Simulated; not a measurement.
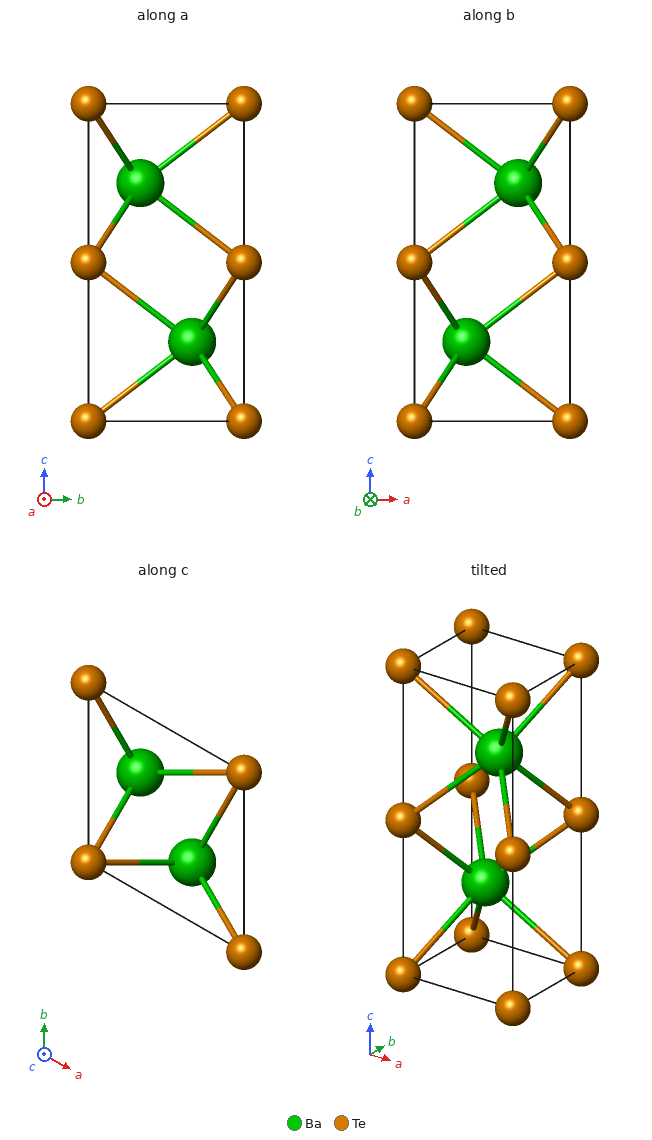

A ball-and-stick rendering, viewed along the a axis, along the b axis, along the c axis and slightly off an axis. The conventional unit cell is drawn as a box.

Lattice parameters: a = 4.951 Å, b = 4.951 Å, c = 8.751 Å, α = 90.00°, β = 90.00°, γ = 120.00°.

### Express the structure as a table of Wyckoff sites.

Space group P6_3/mmc (No. 194).
```csv
atom,site,x,y,z
Ba,2c,0.6667,0.3333,0.7500
Te,2a,0.0000,0.0000,0.0000
```

The structure comes from a structure type filled with these elements by a generator (whether the compound takes this form wasn't checked). The cell was then strained or its atoms displaced on purpose. It was relaxed at fixed volume with the program, DFT PBE, scalar-relativistic, plane waves, PAW.

The PBE fixed-volume relaxation behind this (4 atoms in its input) took 15 s of wall time on one thread of Intel Xeon Platinum 8488C (Sapphire Rapids), with a peak memory of 0.55 GiB. The host was shared with other jobs. The program was a development build.
